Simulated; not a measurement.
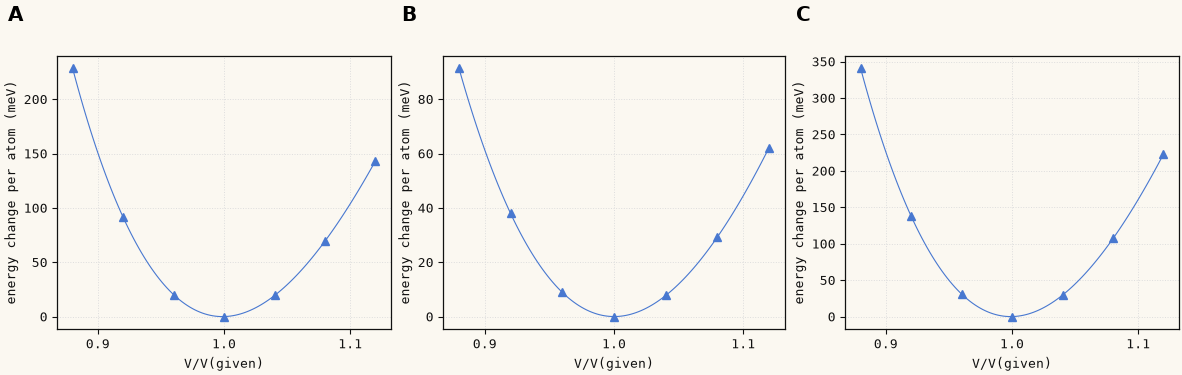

Each panel shows the energy change per atom against V/V(given) for one of these solids: B, Fm-3m (No. 225), 5.7 Å³/atom; Os, Fm-3m (No. 225), 13.8 Å³/atom; Pt, Pm-3m (No. 221), 17.0 Å³/atom.

Method: plane-wave DFT, scalar-relativistic PAW made under PBE with cores redone for the functional, no dispersion; the given relaxed cell is scaled uniformly, energy at zero smearing counts from the unscaled cell, pressure at the given Fermi-Dirac smearing is positive in compression. Level: LDA, no spin polarisation.

Q: Match the panels to the solids.

A: A is Pt (energy change per atom from 0 meV to 229 meV, V0 16.96 Å³/atom, B0 234 GPa); B is B (energy change per atom from 0.00 meV to 91.37 meV, V0 5.697 Å³/atom, B0 291 GPa); C is Os (energy change per atom from 0 meV to 341 meV, V0 13.75 Å³/atom, B0 440 GPa).

Cost: 21 timed runs behind this needed 0.6 to 1.1 s of wall time each (median 0.75 s), on 2 threads of Arm Neoverse V1 or Arm Neoverse V2. The hosts were shared, so the times are rough. The program was a development build.
